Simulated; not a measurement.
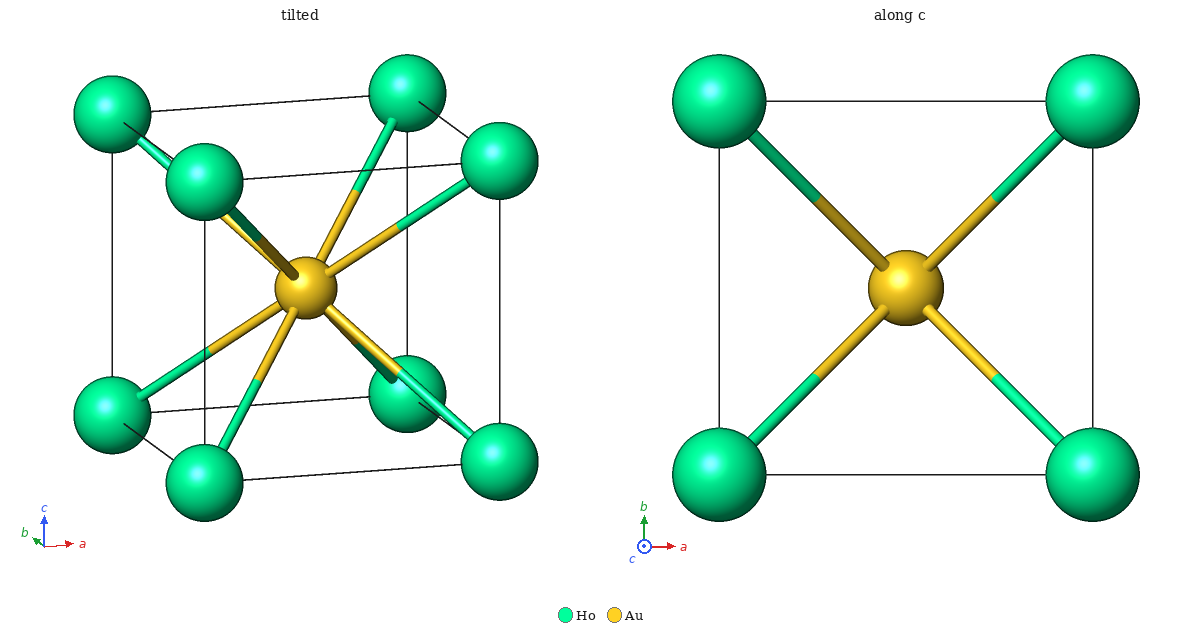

The crystal in a ball-and-stick representation, seen slightly off an axis and along the c axis. One conventional unit cell is outlined, and atoms on its boundary appear in each equivalent place.

Unit-cell dimensions: a = 3.70 Å, b = 3.70 Å, c = 3.70 Å, α = 90.00°, β = 90.00°, γ = 90.00°.

**Work out the formula from the picture.**

HoAu. The cell holds 1 Ho, 1 Au, counting shared atoms by their share.

**Which of the 230 space groups is it?**

Pm-3m (No. 221), with Ho on 1a and Au on 1b.

**Name the structure type.**

Caesium chloride (CsCl, B2) type.

**What lies around Au?**

Each Au has eight Ho in a cubic arrangement at about 3.2 Å.

The starting point was a structure type known for this compound. Earlier steps of the study may have refined or changed the cell and positions. It went into a calculation with the program.

Cost: a run of the PBE+U single point behind this (2 atoms in its input) took 16 s of wall time on 2 threads of Arm Neoverse N1, with a peak memory of 0.45 GiB. The host was shared with other jobs. The program was a development build.
